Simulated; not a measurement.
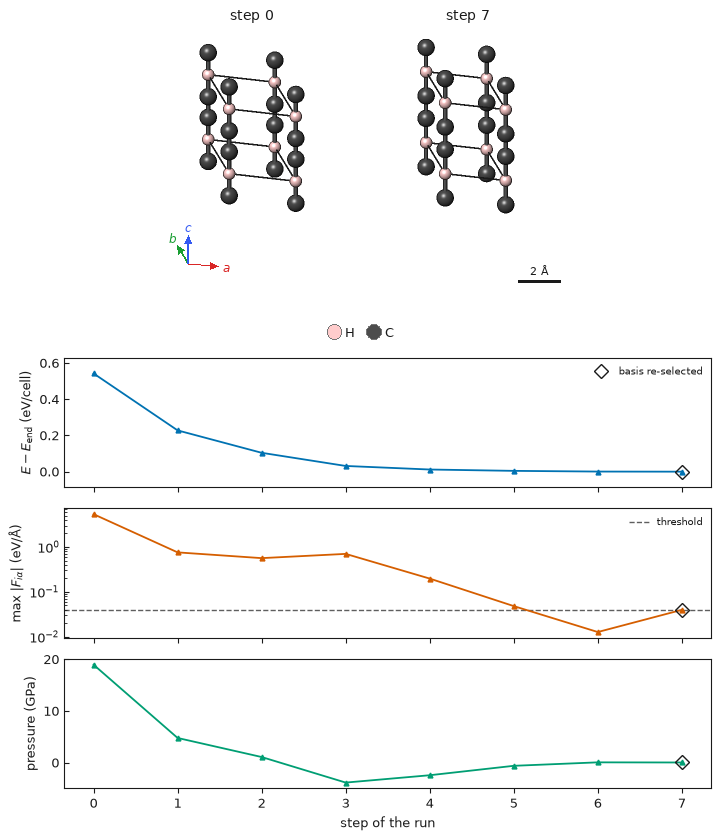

First and last geometry of a relaxation of a crystal of HC₂ (a generated structure, set up in P6/mmm) (coarse preliminary run), with the history of the run. The picture is a ball-and-stick view of the cell of the calculation, seen from a free direction.

Method: DFT PBE+D3(BJ), scalar-relativistic, plane waves, PAW.

Input file:
```yaml
crystal:
  lattice:
    - [3.25982806, 0.0, 0.0]
    - [-1.62991403, 2.82309391, 0.0]
    - [0.0, 0.0, 3.647878]
  atoms:
    - { symbol: H, position: [0.0, 0.0, 0.0] }
    - { symbol: C, position: [0.0, 0.0, 0.66044159] }
    - { symbol: C, position: [0.0, 0.0, 0.33955841] }
basis:
  ecutwfc: 420
kpoints:
  mp_grid: { grid: [6, 6, 6] }
hamiltonian:
  xc: pbe
  dispersion: d3bj
scf:
  occupations: { method: gaussian, width: 0.1 }
  lower_state_search: "off"
output:
  forces: true
  stress: true
  eigenvalues: true
relax:
  adjacent_minimum: "off"
  f_tol: 0.04
  max_steps: 70
  cell: { stress_tol: 0.4 }
```

Command:
```bash
dft run input.yaml --threads 1 --pin off --max-ram 2560MiB --backend cpu --events-out ev --progress --plain --runs-dir out
```

> What do the curves and the structures tell?

It converged. The largest moves relative to the cell, 0.006 Å, are those of C2 and C3. C2 goes along −c. H stays in place. The drawn cell changes as follows: a = b 3.260 → 2.963 Å (−9.1 %), c 3.648 → 3.993 Å (+9.5 %); the volume changes by −9.5 %. Near-neighbour distances that change, for instance: H1–C2 1.239 → 1.362 Å, C2–C3 1.171 → 1.270 Å. The space group stays P6/mmm (No. 191). Over 6 accepted moves (7 points after the start) the energy falls by 0.542 eV per cell of the calculation. The largest force component goes from 5.4 to 0.04 eV/Å. The pressure goes from 18.95 to 0.04 GPa. At 1 point the geometry stayed and the basis and grid were re-selected for the new cell (energy shift of 0.6 meV per cell of the calculation at most each time). Cost: 15 s on 1 thread of Intel(R) Xeon(R) Processor @ 2.50GHz (Skylake/Cascade Lake), with other jobs on the host, peak memory 0.3 GiB.
